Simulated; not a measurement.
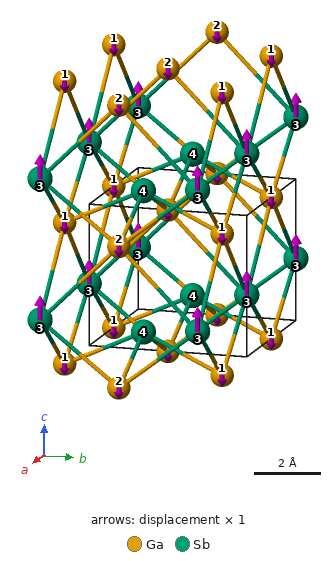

A relaxation of solid GaSb (a generated structure, set up in P4mm) (coarse preliminary run). The starting structure is drawn; purple arrows show the displacements (the part carried along by the change of the cell is left out), at their true length.

Style: ball-and-stick. Shown: the cell of the calculation, repeated 2 × 1 × 2 with one cell outlined, slightly off an axis.

Theory: DFT PBE, scalar-relativistic, plane waves, PAW. (plane-wave cutoff 420 eV; k-point mesh 4 × 4 × 4; occupations gaussian; smearing width 0.1 eV; no spin polarisation; cell and atoms relaxed; force threshold 0.04 eV/Å; at most 70 steps)

Atoms of which element are displaced furthest, and by how much?

Antimony: up to 0.77 Å, against 0.37 Å for gallium.

What happened in the run?

The atom that moves furthest relative to the cell is Sb3 (0.77 Å along +c). Largest moves by element: Sb 0.77 Å, Ga 0.37 Å. Cell: a = b 5.007 → 4.567 Å (−8.8 %), c 4.409 → 4.993 Å (+13.3 %). Volume −5.8 %. Near-neighbour distances that change, for instance: Ga1–Sb3 3.166 → 4.043 Å, Ga1–Sb3 (another image) 3.517 → 2.821 Å, Ga1–Sb4 2.764 → 2.821 Å. Bond angles that change, for instance: Sb4–Ga2–Sb4 129.8° → 108.1°, Ga1–Sb4–Ga1 129.8° → 108.1°, Ga1–Sb4–Ga2 79.7° → 69.8°. The space group (tolerance 0.01 Å) goes from P4mm (No. 99) to P4/nmm (No. 129). After 11 accepted moves (14 points after the start) the energy has fallen by 247 meV per atom. The largest force component goes from 0.97 to 0.014 eV/Å. Pressure: −1.00 GPa at the start and 0.13 GPa at the end. The line search rejected the trial steps at points 5, 11 of the run, counted from 0. The SCF was repeated once at an unchanged geometry on a basis and grid sized afresh for the cell, which shifted the energy by 0.6 meV per atom at most. The run took 2.2 min on 1 thread of Intel(R) Xeon(R) Processor @ 2.70GHz, with other jobs on the host, peak memory 0.39 GiB.
